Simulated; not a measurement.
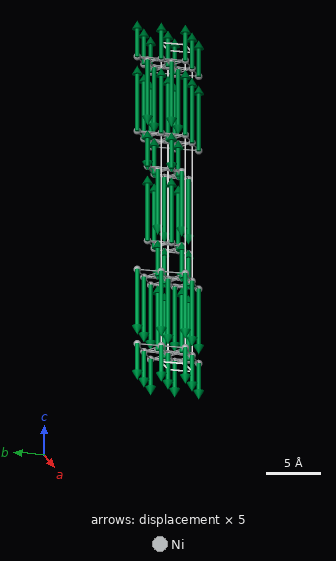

This is a relaxation of solid Ni (built on the C_166 type) (coarse preliminary run). The starting structure is drawn; green arrows show the displacements (the part carried along by the change of the cell is left out), 5 times their true length.

Style: ball-and-stick. Shown: the conventional cell (3 times the calculation's cell), repeated 2 × 2 × 1 with one cell outlined, from a free direction. Lengths and directions refer to the drawn axes.

Case: C type (R-3m, No. 166).

The calculation used DFT PBE, scalar-relativistic, plane waves, PAW. Settings: plane-wave cutoff 420 eV; k-point mesh 9 × 9 × 9; occupations gaussian; smearing width 0.1 eV; collinear spin; cell and atoms relaxed; force threshold 0.04 eV/Å; at most 70 steps.

Question: What did the optimiser do to the structure, and how much energy did it gain?

Answer: The energy falls by 23121 meV per atom in 18 accepted moves (21 points after the start). The largest force component goes from 1.1 to 0.0073 eV/Å. The pressure goes from 527.36 to 0.12 GPa. The line search rejected the trial step at point 15 of the run, counted from 0. The SCF was repeated twice at an unchanged geometry on a basis and grid sized afresh for the cell, which shifted the energy by 56.0 meV per atom at most. The largest moves relative to the cell, 1.29 Å, are those of Ni atoms. Cell: a = b 2.324 → 2.435 Å (+4.8 %), c 31.597 → 38.014 Å (+20.3 %). Volume +32.1 %. Near-neighbour distances that change, for instance: Ni–Ni 1.342 → 2.460 Å, Ni–Ni 3.160 → 2.371 Å, Ni–Ni 2.324 → 2.435 Å. New near contacts form: Ni–Ni (3.16 → 2.37 Å). The space group stays R-3m (No. 166).

Time and hardware: the PBE cell relaxation behind this (4 atoms in its input) took 4 min on 4 threads (processor not recorded). The program was a development build.
